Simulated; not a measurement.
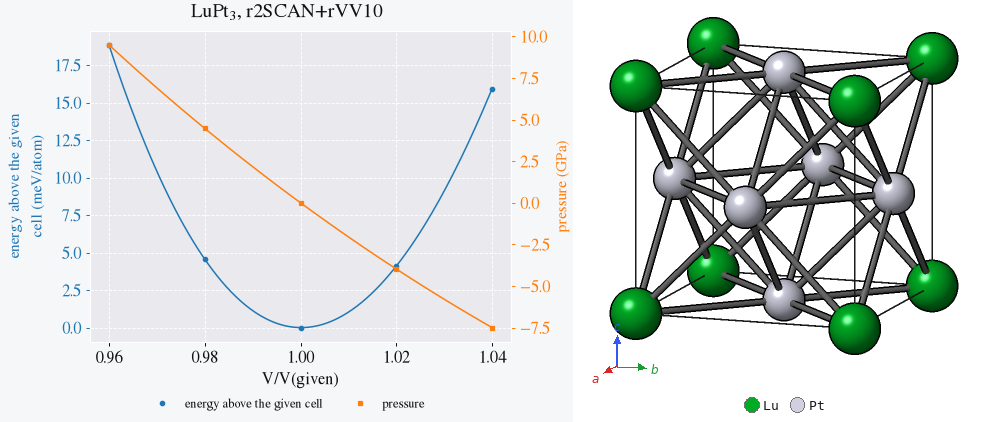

Calculation: plane-wave density functional theory, PAW datasets, Gaussian smearing 0.05 eV: equation of state, the given zero-pressure cell scaled in volume with shape and atoms relaxed (as far as symmetry leaves them free). Level: r2SCAN with rVV10, no spin polarisation. The state reached is without moments.

- exact exchange fraction: 0
- fraction rule: fixed
- exchange screening: 0 1/Å
- wave cutoff: 500 eV
- k mesh: 8×8×8

Cell as given: a = 4.035 Å, b = 4.035 Å, c = 4.035 Å, α = 90.00°, β = 90.00°, γ = 90.00°; 4 atoms.

Energy above the given cell and pressure against V/V(given) for LuPt₃, space group Pm-3m (No. 221) (cell built by us, not taken from a database). The conventional cell is drawn beside the plot.

V(given) is 16.43 Å³/atom.

The energy above the given cell is 18.84 meV/atom at V/V(given) 0.96 and 15.92 meV/atom at 1.04; the lowest computed point is at V/V(given) 1.00 (0.00 meV/atom), and no other minimum shows. The pressure falls from 9.49 GPa at V/V(given) 0.96 to −7.50 GPa at 1.04, and changes sign near 1.00. The bulk modulus is 211 GPa. The bulk modulus pressure slope is 4.76. The gap on the k mesh is 0 eV.

Note: no spin-orbit coupling, which matters for these elements.

Cost: 5 of the runs behind this (inputs of 4 atoms) took 2.4 to 2.5 s of wall time each (median 2.5 s), on 4 threads of Intel Xeon 6975P-C (Granite Rapids). Launch command: `dft run input.yaml --threads 4 --pin off --max-ram 6144MiB --backend cpu --events-out ev --progress --plain --runs-dir out`. The hosts were shared, so the times are rough. The program was a development build.
